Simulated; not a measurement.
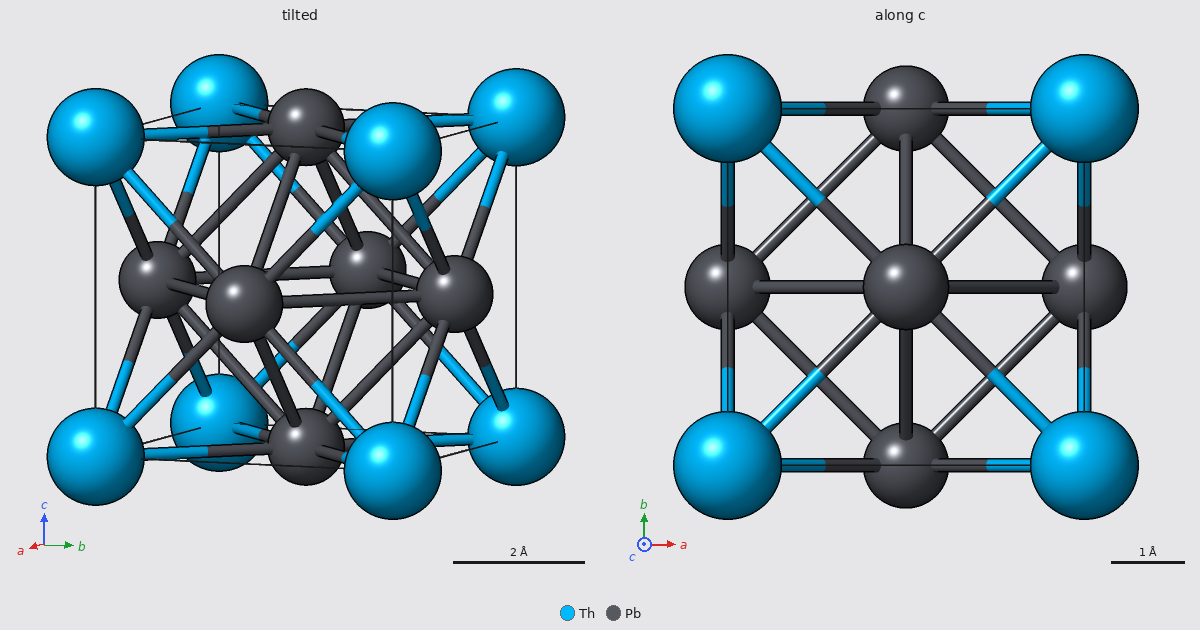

We look at a ball-and-stick model of the crystal slightly off an axis and along the c axis. The wireframe shows the conventional unit cell.

The box has a = 4.942 Å, b = 4.942 Å, c = 4.942 Å, α = 90.00°, β = 90.00°, γ = 90.00°.

Q: What is the formula unit?

A: ThPb3. The cell holds 1 Th, 3 Pb, counting shared atoms by their share.

Q: State the space group and its number.

A: Pm-3m (No. 221), with Th on 1a and Pb on 3c.

Q: Structure type?

A: Cu₃Au (L1₂) type.

Q: How do the bonded atoms link up through the crystal?

A: The bonds build a three-dimensional framework.

The cell started as a structure type known for this compound. The cell was then strained or its atoms displaced on purpose. It was run through an electronic-structure code as a DFT input.

A run of the PBEsol single point behind this (4 atoms in its input) took 1.9 s on 4 threads of Arm Neoverse V2, with a peak memory of 0.5 GiB. The host was shared, and the program was a development build.
